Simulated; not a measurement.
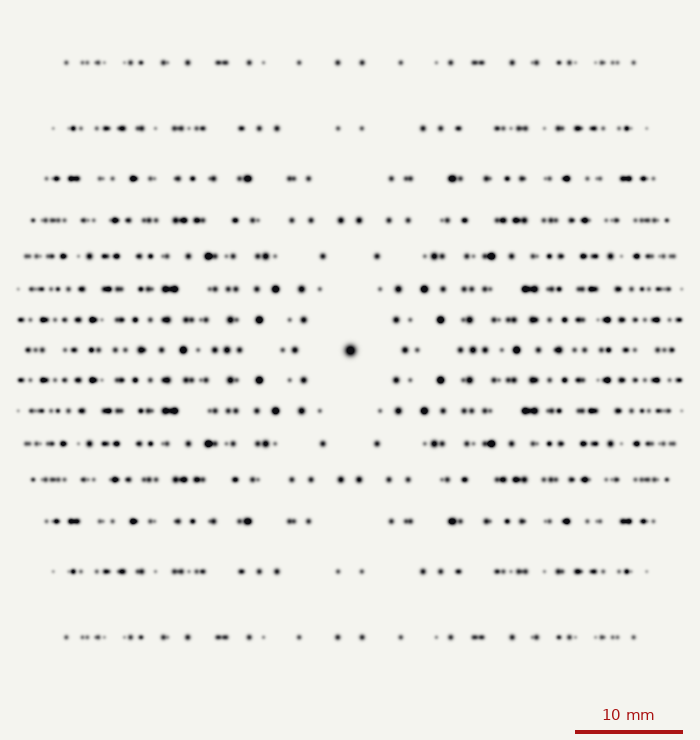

Simulated X-ray rotation photograph: Mo Kα radiation (λ = 0.7107 Å), cylindrical film of radius 28.65 mm unrolled, rotation axis vertical and normal to the beam, kinematic intensities without Lorentz or polarisation factors, the film spanning ±63° about the beam; spots down to d = 0.67 Å.

### What lattice repeat along the rotation axis do the layer lines give?

The first layer line lies 2.8 mm from the equator, so tan ν = 0.099, sin ν = 0.098 and the period is λ/sin ν = 7.25 Å. Further lines follow at 5.7, 8.8, 12.2, 16.1, 20.9, 27.1 mm.

The crystal is As, space group P6_3/mmc (No. 194), a = 4.548 Å, c = 5.641 Å (hexagonal axes). Structure: the end point of a relaxation with the program, DFT PBEsol, scalar-relativistic, plane waves, PAW; the starting structure was generated, so it need not be a known form of this composition.

### About which axis was it rotated?

About [101] (or an equivalent direction), whose length in the conventional cell is 7.246 Å.

Time and hardware: the PBEsol cell relaxation behind this (4 atoms in its input) needed 70 s (wall time) on one thread (processor not recorded). The program was a development build.
